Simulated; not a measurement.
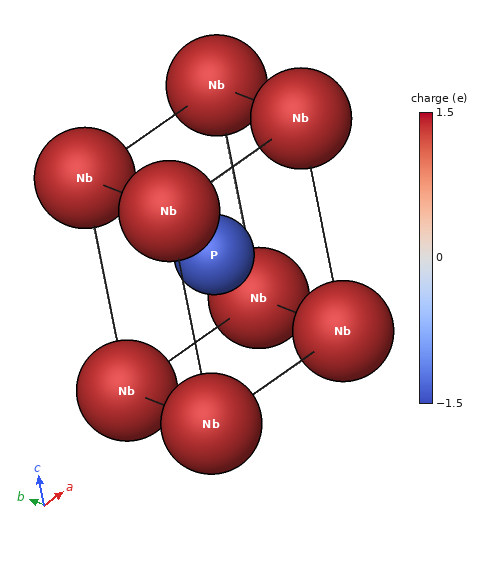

We look at a spheres-only model of the crystal slightly off an axis. The lines enclose the simulation cell; boundary atoms appear with their images. The atoms of this NbP cell are coloured by their Bader charge.

Theory: DFT, PAW plane waves, PBE+U. Numerical settings: an energy cutoff of 420 eV, 8×8×8 k-mesh, Fermi-Dirac smearing of 0.094 eV, U_eff = 1.62 eV on Nb d, collinear spins. The pressure of the cell is -17 GPa.

> What charges do the elements carry?

Most positive: Nb; most negative: P. Charges: about Nb +1.4 e; P -1.4 e.

Origin: a generated cell, made by putting these elements into a known structure type (the compound may or may not exist in this form); unrelaxed. It was run through an electronic-structure code as a DFT input.

At this level of theory the cell isn't at rest (stretched, at -17 GPa), so its distances can differ from those at equilibrium, the more so the softer the solid.

Timing: the run behind this (2 atoms in its input) took 23 s on one thread (processor not recorded). The program was a development build.
